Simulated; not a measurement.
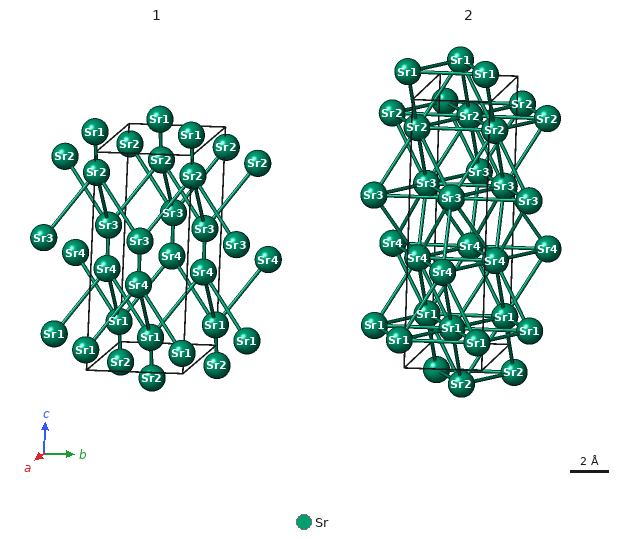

Two geometries of solid Sr (built on the F_12 type) (coarse preliminary run), drawn at one scale. One is the start of a relaxation, the other its converged end. Style: ball-and-stick. Shown: the conventional cell (2 times the calculation's cell), slightly off an axis. Lengths and directions refer to the drawn axes.

The calculation used an electronic-structure code, DFT PBE, scalar-relativistic, plane waves, PAW. Settings: plane-wave cutoff 420 eV; k-point mesh 4 × 4 × 2; occupations gaussian; smearing width 0.1 eV; no spin polarisation; cell and atoms relaxed; force threshold 0.04 eV/Å; at most 70 steps.

**Which geometry has the lower energy?**

Structure 2 is the relaxed one. Case: F type (C2/m, No. 12). After 11 accepted moves (12 points after the start) the energy has fallen by 9.759 eV per cell of the calculation. The largest force component goes from 8.9 to 0.033 eV/Å. Pressure: 4.80 GPa at the start and 0.05 GPa at the end. The SCF was repeated once at an unchanged geometry on a basis and grid sized afresh for the cell, which shifted the energy by 2.6 meV per cell of the calculation at most. The largest moves relative to the cell, 1.14 Å, are those of Sr1 and Sr2. Sr1 goes roughly along +a. The drawn cell changes as follows: a 8.828 → 7.339 Å (−16.9 %), b 5.264 → 4.237 Å (−19.5 %), c 11.691 → 14.372 Å (+22.9 %), β 102.2° → 100.0°; the volume changes by −17.1 %. Some distances before and after: Sr3–Sr4 2.321 → 4.326 Å, Sr1–Sr2 2.311 → 4.260 Å, Sr1–Sr1 5.264 → 4.237 Å, Sr1–Sr2 (another image) 5.313 → 4.295 Å. New near contacts form: Sr1–Sr2 (5.31 → 4.29 Å), Sr3–Sr4 (5.31 → 4.35 Å). Bond angles that change, for instance: Sr1–Sr2–Sr3 147.1° → 179.8°, Sr2–Sr3–Sr4 127.1° → 111.4°, Sr1–Sr2–Sr3 134.8° → 120.9°. The space group, which depends on the tolerance, stays C2/m (No. 12).

Cost: the PBE cell relaxation behind this (4 atoms in its input) took 46 s on one thread (processor not recorded). The program was a development build.
